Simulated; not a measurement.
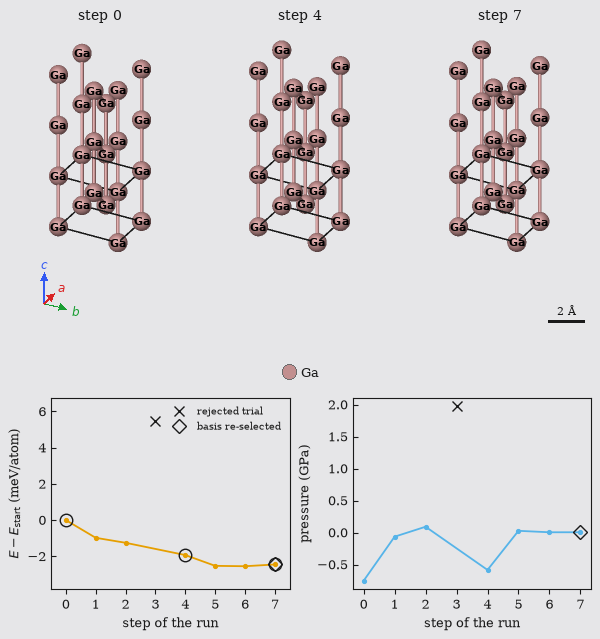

Frames of a relaxation of solid Ga (a generated structure, set up in P6/mmm), marked on the history of the run. Style: ball-and-stick. Shown: the cell of the calculation, repeated 1 × 1 × 3 with one cell outlined, from a free direction.

Phase: omega (AlB2-type).

All numbers below come from DFT, PBE, plane waves (420 eV) with PAW, scalar-relativistic.

Input
```yaml
crystal:
  lattice:
    - [4.8020307411, 0.0, 0.0]
    - [-2.4010153706, 4.1586806116, 0.0]
    - [0.0, 0.0, 2.9436448443]
  atoms:
    - { symbol: Ga, position: [0.0, 0.0, 0.0] }
    - { symbol: Ga, position: [0.3333333333, 0.6666666667, 0.5] }
    - { symbol: Ga, position: [0.6666666667, 0.3333333333, 0.5] }
hamiltonian:
  xc: pbe
  pseudopotentials:
    kind: paw
    paw:
      Ga: "pseudopotentials/Ga.paw"
basis:
  ecutwfc: 420
  fft_grid_basis: typed
kpoints:
  mp_grid: { grid: [8, 8, 11], shift: [0, 0, 0] }
magnetization:
  spin_polarized: false
scf:
  occupations: { method: fermi_dirac, width: 0.1 }
relax:
  max_steps: 60
  f_tol: 0.01
  cell: {}
```

Launched with:
```bash
dft run input.yaml --threads 1 --pin off --max-ram 3584MiB --backend cpu --events-out ev --progress --plain --runs-dir out
```

Question: Describe the path.

Answer: No atom moves by more than 0.005 Å relative to the cell. Cell: a = b 4.802 → 4.707 Å (−2.0 %), c 2.944 → 3.017 Å (+2.5 %). Volume −1.5 %. Some distances before and after: Ga1–Ga1 2.944 → 3.017 Å, Ga2–Ga3 2.772 → 2.718 Å. The space group stays P6/mmm (No. 191). After 5 accepted moves (7 points after the start) the energy has fallen by 2.5 meV per atom. All forces vanish by symmetry, so only the cell relaxes. The pressure goes from −0.75 to 0.00 GPa. The line search rejected the trial step at point 3 of the run, counted from 0. At 1 point the geometry stayed and the basis and grid were re-selected for the new cell (energy shift of 0.1 meV per atom at most each time). Energy changes below include the shifts from bases selected anew. From step 0 to 4: volume −0.3 %, energy −1.9 meV per atom. From step 4 to 7: volume −1.2 %, energy −0.5 meV per atom.

Cost: the PBE relaxation behind this (3 atoms in its input) took 43 s of wall time on one thread of Intel Xeon Platinum 8259CL (Skylake/Cascade Lake). The host was shared, and the program was a development build.
